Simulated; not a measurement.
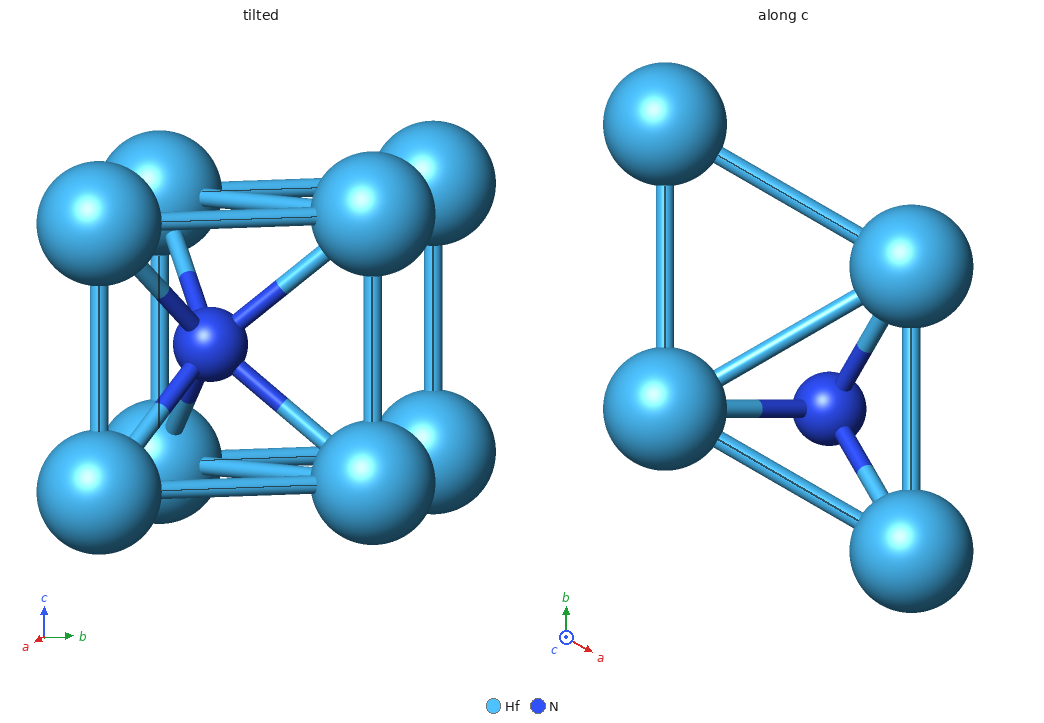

Ball-and-stick representation of a periodic structure, projected slightly off an axis and along the c axis. Atoms at the boundary of the conventional unit cell (the box) are drawn once for each face, edge or corner they touch. Cell: a = 3.10 Å, b = 3.10 Å, c = 2.91 Å, α = 90.00°, β = 90.00°, γ = 120.00°.

The structure was taken from a random cell made by a generator, so it need not be a real form of the compound. Earlier steps of the study, as a rule a relaxation of our own, may have changed the cell and positions, so they can lie some per cent off the listed ones. A calculation with the program used it as input.

### Write a short crystallographic description.

The stoichiometry is HfN. It takes space group P-6m2 (No. 187) on a primitive hexagonal lattice. The structure is of the kind named tungsten carbide (WC) type. Atoms per cell: 2 (1 Hf, 1 N). About every Hf there are eight Hf and six N (about 2.9 to 3.1 Å to Hf, 2.3 Å to N). N sits among six Hf in a trigonal prismatic arrangement at about 2.3 Å. The bonds build a three-dimensional framework.

Theory: DFT PBE, scalar-relativistic, plane waves, PAW. Numerical settings: wavefunction cutoff 420 eV, a 24×24×20 sampling of the Brillouin zone, Gaussian smearing of 0.1 eV, no spin polarisation.

### Predict the gap.

No gap: in this calculation bands cross the Fermi level.

### What does a Bader analysis give?

Hf +1.74 e; N -1.74 e.

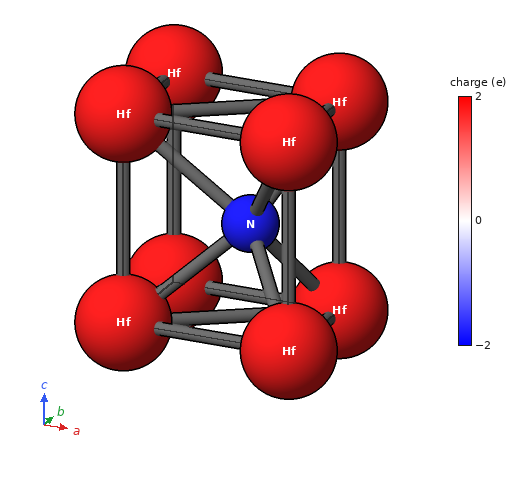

The atoms coloured by those charges. The run's cell of 2 atoms is drawn.

### Do the forces and the stress vanish for this geometry?

Yes. All forces vanish to within 0.01 eV/Å. The pressure is 0.0 GPa, close to zero.

Run time: the PBE single point behind this (2 atoms in its input) took 96 s of wall time on one thread of Arm Neoverse V1, with a peak memory of 0.64 GiB. The command was `dft run input.yaml --threads 1 --pin off --max-ram 2560MiB --backend cpu --events-out ev --progress --plain --runs-dir out`. The host was shared, and the program was a development build.
